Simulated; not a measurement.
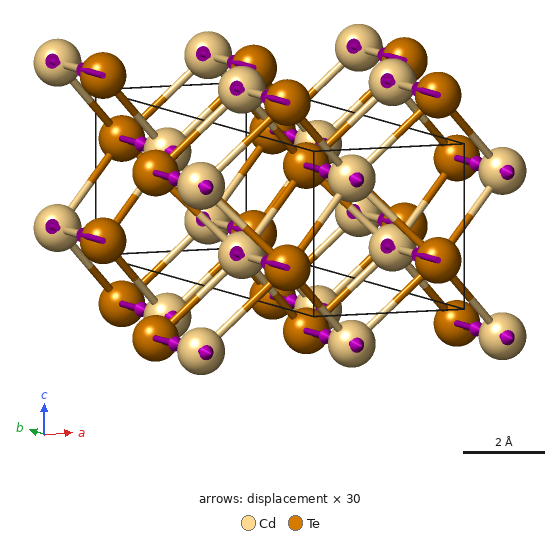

This is a relaxation of solid CdTe (built on the TlCl-63 type type). The starting structure is drawn; purple arrows show the displacements (the part carried along by the change of the cell is left out), magnified 30 times.

The picture is a ball-and-stick view of the conventional cell (2 times the calculation's cell), seen slightly off an axis. Lengths and directions refer to the drawn axes.

Computed with DFT, r2SCAN+rVV10, plane waves, PAW. Set-up: plane-wave cutoff 500 eV; k-point mesh 6 × 6 × 6; occupations fermi dirac; smearing width 0.03 eV; no spin polarisation; cell and atoms relaxed; force threshold 0.01 eV/Å; at most 120 steps.

> Atoms of which element are displaced furthest, and by how much?

Tellurium: up to 0.053 Å, against 0.022 Å for cadmium.

> What happened in the run?

The energy falls by 4.5 meV per atom in 3 accepted moves (5 points after the start). The largest force component goes from 0.052 to 0.00029 eV/Å. Pressure: 0.99 GPa at the start and 0.00 GPa at the end. The line search rejected the trial step at point 3 of the run, counted from 0. The SCF was repeated once at an unchanged geometry on a basis and grid sized afresh for the cell, which shifted the energy by 0.3 meV per atom at most. The largest moves relative to the cell, 0.053 Å, are those of Te atoms. Largest moves by element: Te 0.053 Å, Cd 0.022 Å. Cell: a 4.056 → 4.143 Å (+2.1 %), b 13.990 → 14.113 Å (+0.9 %), c 4.133 → 4.145 Å (+0.3 %). Volume +3.4 %. Near-neighbour distances that change, for instance: Cd–Te 2.980 → 2.998 Å, Cd–Te 2.918 → 2.913 Å. Among the angles between lasting bonds that change: Te–Cd–Te 152.7° → 155.6°, Cd–Te–Cd 152.7° → 155.6°. The space group stays Cmcm (No. 63). Cost: 100 s on 2 threads of AMD EPYC 7R13 Processor (Zen 3), on a shared host, peak memory 1.3 GiB.
